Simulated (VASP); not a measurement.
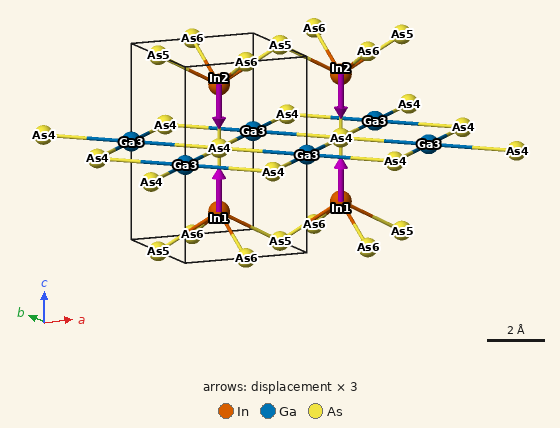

This is a relaxation of crystalline In2GaAs3 (a generated structure, set up in P4/mmm). The starting structure is drawn; purple arrows show the displacements (the part carried along by the change of the cell is left out), 3 times their true length.

The picture is a ball-and-stick view of the cell of the calculation, repeated 2 × 1 × 1 with one cell outlined, seen slightly off an axis.

The run lets cell and atoms move.

The calculation used Kohn-Sham DFT of a periodic cell, PBE, VASP PAW PBE potentials, recommended in VASP 6.6.1.

Input
```
PREC = Normal
ENCUT = 520
EDIFF = 1E-4
ISMEAR = 0
SIGMA = 0.15
LREAL = False
LASPH = True
NELM = 60
ALGO = Fast
ISIF = 3
LWAVE = False
LCHARG = False
GGA = PE
IBRION = 2
NSW = 24
EDIFFG = -0.08
```

Launched with:
```bash
cat potpaw_PBE.64/In_d/POTCAR potpaw_PBE.64/Ga_d/POTCAR potpaw_PBE.64/As/POTCAR > POTCAR
mpirun -np 1 vasp_std > vasp.out
```

### Atoms of which element are displaced furthest, and by how much?

Indium: up to 0.55 Å, against 0.00 Å for gallium.

### Describe the change and its energy.

The largest moves relative to the cell, 0.55 Å, are those of In1 and In2. In1 goes along +c. Ga and As stay in place. The drawn cell changes as follows: a = b 4.746 → 3.902 Å (−17.8 %), c 7.123 → 10.500 Å (+47.4 %); the volume changes by −0.4 %. Among the contacts that change: In1–In2 2.506 → 4.790 Å, As5–As6 3.356 → 2.759 Å, Ga3–As4 3.356 → 2.759 Å, In1–As4 2.309 → 2.855 Å. Near contacts open, among them: In1–In2 (2.51 → 4.79 Å). Among the angles between lasting bonds that change: In1–As5–In2 55.7° → 101.7°, In1–As5–In1 124.3° → 78.3°, As5–In1–As5 124.3° → 78.3°. The space group stays P4/mmm (No. 123). Over 22 geometry steps the energy falls by 3.805 eV per cell of the calculation. The largest force component goes from 1.9 to 0.071 eV/Å. The pressure goes from 12.23 to −0.32 GPa.

The PBE cell relaxation behind this (6 atoms in its input) took 3.5 min of wall time on one MPI rank of AMD EPYC 9R45 (Zen 5). The host was shared with other jobs.
